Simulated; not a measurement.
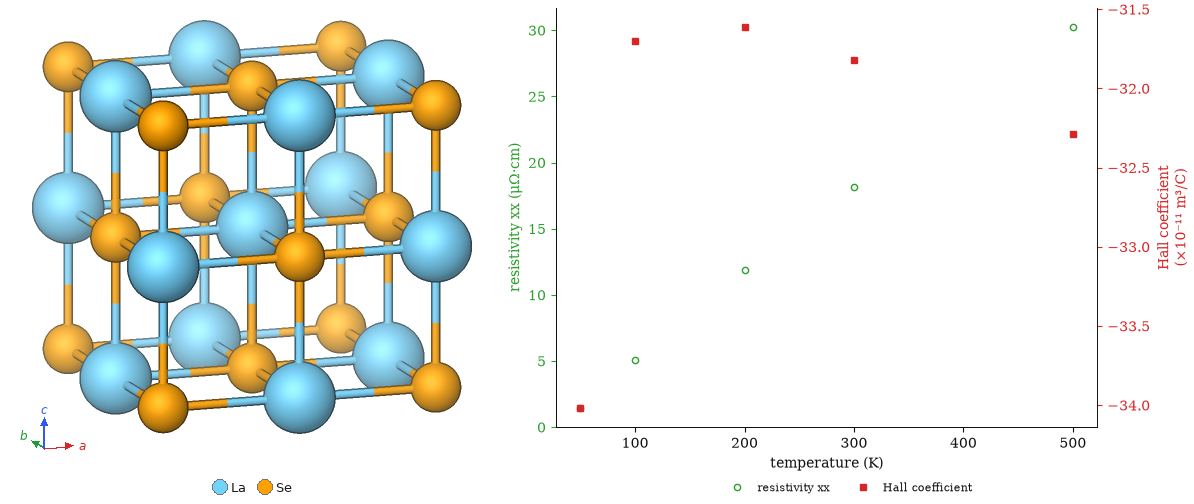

The plot gives the computed resistivity xx and Hall coefficient against temperature for LaSe, space group Fm-3m (No. 225) (cell built by us, not taken from a database). The conventional cell is drawn beside the plot.

Cell as given: a = 4.256 Å, b = 4.256 Å, c = 4.256 Å, α = 60.00°, β = 60.00°, γ = 60.00°; 2 atoms.

Computed with an electronic-structure code: plane-wave density functional theory, PAW datasets, Methfessel-Paxton smearing 0.2 eV: resistivity and Hall coefficient from the Boltzmann equation with scattering by harmonic phonons alone, displaced supercell. Level: PBEsol, no spin polarisation.

PAW set soft_2; wave cutoff 420 eV; k mesh 10×10×10; supercell (2, 2, 2); fine mesh 20×20×20.

The resistivity zz equals the resistivity xx.

Q: Read off the course of the resistivity xx.

A: It rises from 1.4 μΩ·cm at temperature 50 K to 30.3 μΩ·cm at 500 K.

Q: Read off the course of the Hall coefficient.

A: It goes from −34.02 ×10⁻¹¹ m³/C at temperature 50 K to −32.29 ×10⁻¹¹ m³/C at 500 K, not monotonically, with a high of −31.61 ×10⁻¹¹ m³/C at 200 K.

Caveats: no spin-orbit coupling, which matters for these elements; not converged in the fine mesh; small supercell, couplings not converged in it.

The computed values:

```tsv
temperature (K)	resistivity xx (μΩ·cm)	Hall coefficient (×10⁻¹¹ m³/C)
50	1.4	-34.02
100	5.1	-31.70
200	11.8	-31.61
300	18.2	-31.82
500	30.3	-32.29
```

Run time: the PBEsol phonon run behind this took 62 s of wall time on 8 threads of Arm Neoverse V2, with a peak memory of 3 GiB. Command: `dft run input.yaml --threads 8 --pin off --max-ram 15360MiB --backend cpu --events-out ev --progress --plain --runs-dir out`. The host was shared with other jobs. The program was a development build.
